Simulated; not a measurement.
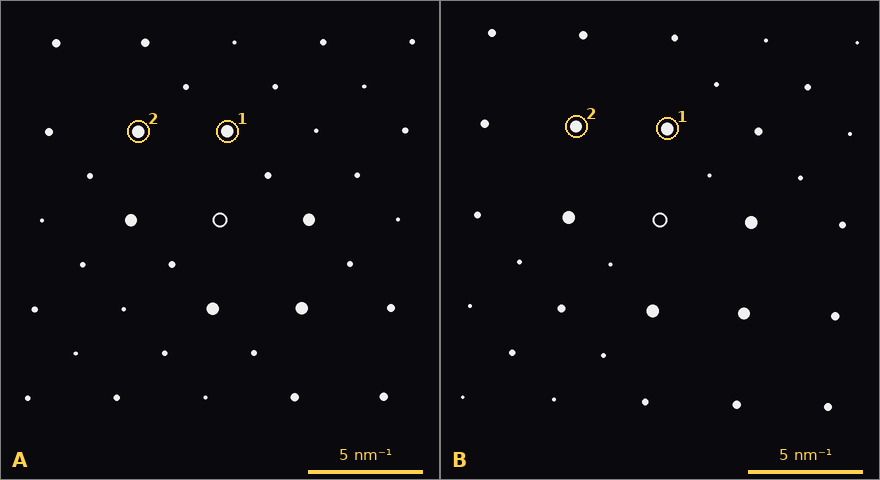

Kinematic electron diffraction patterns (300 kV, B = 0.5 Å², same scale) along [101] of the run's own cell, for the start and the end of one relaxation of PtSe2 with DFT PBE, scalar-relativistic, plane waves, PAW. k mesh 10×10×4. The start is a generated model structure, and the relaxation ends in the nearest stationary point of its symmetry, not necessarily the ground state. Spot 1 is -1 -1 1 and spot 2 is 0 -2 0 in both.

Start structure:

```
CELL_PARAMETERS angstrom
3.76141 0.00000 0.00000
0.00000 3.76141 0.00000
0.00000 0.00000 8.78209
ATOMIC_POSITIONS crystal
Pt 0.50000 0.00000 0.34308
Pt 0.00000 0.50000 0.65692
Se 0.00000 0.00000 0.00000
Se 0.50000 0.50000 0.00000
Se 0.50000 0.00000 0.62437
Se 0.00000 0.50000 0.37563
```

> Which pattern belongs to the start structure, and which to the relaxed one?

A is the start: its cell gives d(1) = 2.546 Å, d(2) = 1.881 Å and an angle of 47.4°. B is the relaxed structure, with d(1) = 2.481 Å (-2.5 %), d(2) = 1.803 Å (-4.2 %) and 46.5°.

> Name reflections whose intensity changes strongly on relaxation.

1 2 -1 fades out of sight; 2 0 -2 goes from 0.54 to 14 % of the strongest spot.

> Summarise the relaxation behind the change.

The volume changed by +12.6 % to 23.33 Å³ an atom; with the mean shift removed, the atoms moved by up to 0.88 Å relative to the cell; the space group stayed P4/nmm (No. 129); the free energy fell by 78 meV an atom. Relaxed cell: a = 3.605 Å, b = 3.605 Å, c = 10.769 Å, α = 90.00°, β = 90.00°, γ = 90.00°.

The PBE cell relaxation behind this (6 atoms in its input) took 6.2 min of wall time on one thread (processor not recorded). Command: `dft run input.yaml --threads 1 --pin off --max-ram 2560MiB --backend cpu --events-out ev --progress --plain --runs-dir out`. The program was a development build.
